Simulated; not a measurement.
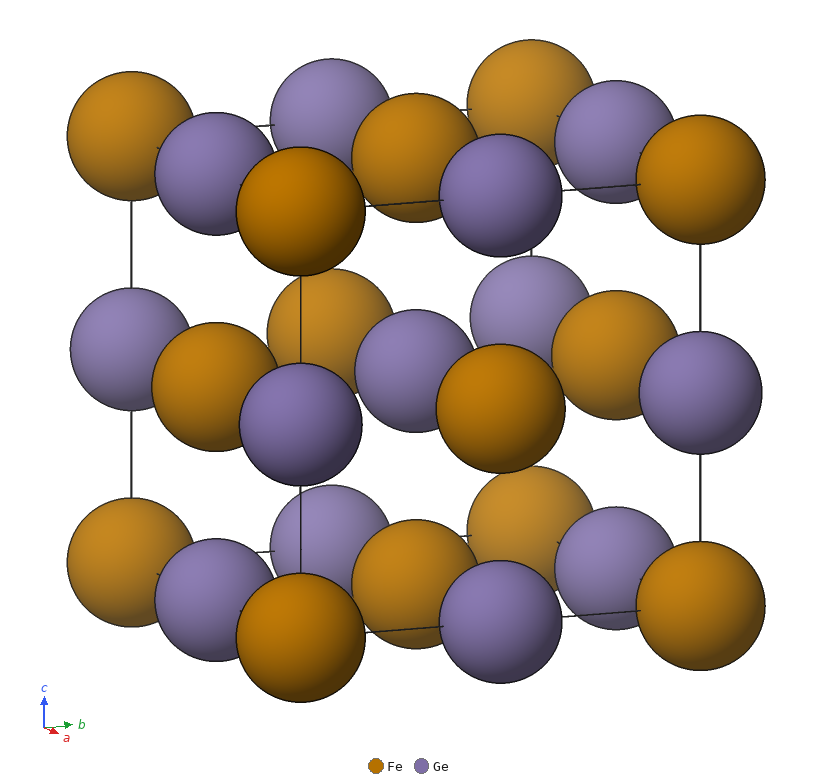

The crystal in a spheres-only representation, seen slightly off an axis. The conventional unit cell is outlined; an atom on or near a face, edge or corner is repeated at each equivalent position. Cell: a = 4.97 Å, b = 4.97 Å, c = 4.97 Å, α = 90.00°, β = 90.00°, γ = 90.00°.

About the cell: it is a generated cell, made by putting these elements into a known structure type (the compound may or may not exist in this form), and it is unrelaxed. The program was used for an electronic-structure calculation on it.

What is this?

Formula: FeGe. Space group: Fm-3m (No. 225). Lattice: face-centred cubic. Its structure type: rock salt (NaCl type). Cell content 4 Fe, 4 Ge; Z = 4. Fe is coordinated by six Ge in an octahedral arrangement at about 2.5 Å. About every Ge there are six Fe in an octahedral arrangement at about 2.5 Å.

All computed values are from DFT, PAW plane waves, PBEsol+U, spin-orbit. Settings: wavefunction cutoff 420 eV, k-points about 0.27 Å⁻¹ apart, Fermi-Dirac smearing of 0.1 eV, U = 4.27 eV and J = 0.30 eV on Fe d, around-mean-field double counting, no moments seeded, so the run stays non-magnetic, spinor wavefunctions.

Is it conducting or gapped at this level?

A metal: bands cross the Fermi level.

How charged are the atoms, by the Bader scheme?

Fe +0.21 e; Ge -0.21 e.

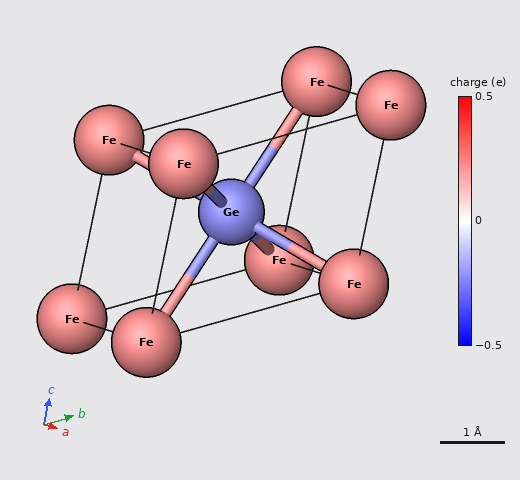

The atoms coloured by those charges. The run's cell of 2 atoms is drawn, so axes and origin can differ from the first picture.

Is this the optimised geometry for these settings?

No. All forces vanish to within 0.01 eV/Å. The pressure is -5.8 GPa, so the cell would contract.

Cost: the run behind this (2 atoms in its input) took 19 s (wall time) on 2 threads (processor not recorded). The program was a development build.
